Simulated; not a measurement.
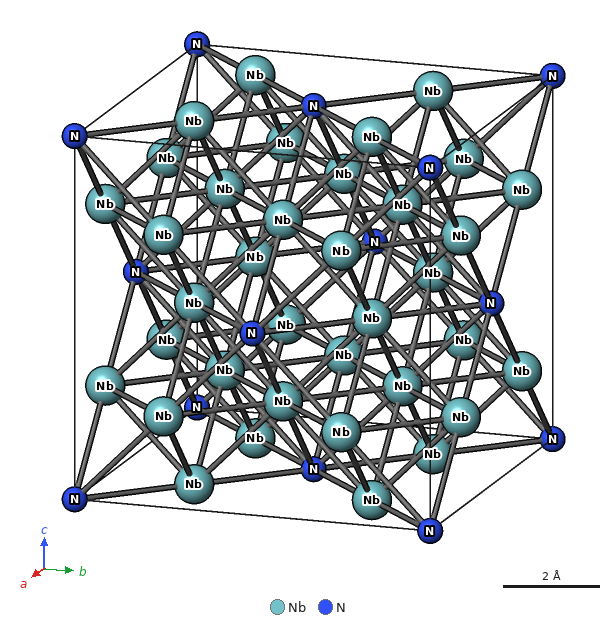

Ball-and-stick drawing of the structure, looking slightly off an axis. The conventional unit cell is outlined; an atom on or near a face, edge or corner is repeated at each equivalent position. Cell: a = 7.86 Å, b = 7.86 Å, c = 7.86 Å, α = 90.00°, β = 90.00°, γ = 90.00°.

Its origin is a random cell made by a generator, so it need not be a real form of the compound. Earlier steps of the study, as a rule a relaxation of our own, may have changed the cell and positions, so they can lie some per cent off the listed ones. It was run through an electronic-structure code as a DFT input.

Describe the arrangement of the atoms.

The formula is Nb₆N. The lattice is face-centred cubic and the space group Fm-3m (No. 225). The cell comprises 4 formula units: 24 Nb, 4 N. The coordination shell of Nb holds eight Nb and two N (about 2.8 Å to Nb, 2.8 Å to N). About every N there are twelve Nb in a cuboctahedral arrangement at about 2.8 Å. The bonds build a three-dimensional framework.

Results below were computed with DFT PBE, scalar-relativistic, plane waves, PAW; the settings were E_cut = 420 eV, k-points about 0.17 Å⁻¹ apart, Gaussian smearing of 0.1 eV, no spin polarisation.

Predict the gap.

No gap: in this calculation bands cross the Fermi level.

What net charge does each kind of atom have (Bader)?

Nb +0.22 e; N -1.31 e.

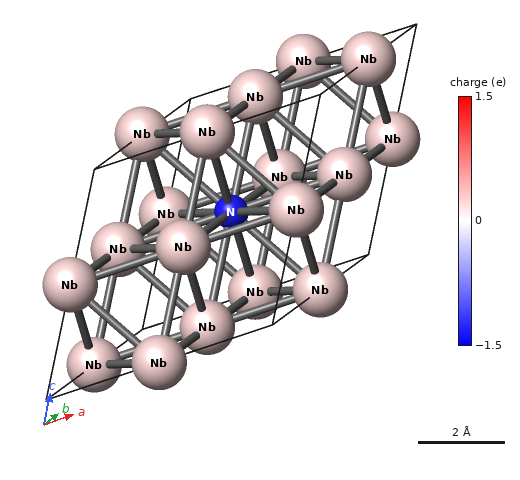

The atoms coloured by those charges. The run's cell of 7 atoms is drawn, so axes and origin can differ from the first picture.

Can this geometry be taken as optimised?

Yes. All forces vanish to within 0.01 eV/Å. The pressure is 0.0 GPa, close to zero.

Time and hardware: the PBE single point behind this (7 atoms in its input) took 54 s of wall time on one thread of Intel Xeon at 2.7 GHz, with a peak memory of 0.62 GiB. Command: `dft run input.yaml --threads 1 --pin off --max-ram 2560MiB --backend cpu --events-out ev --progress --plain --runs-dir out`. The host was shared, and the program was a development build.
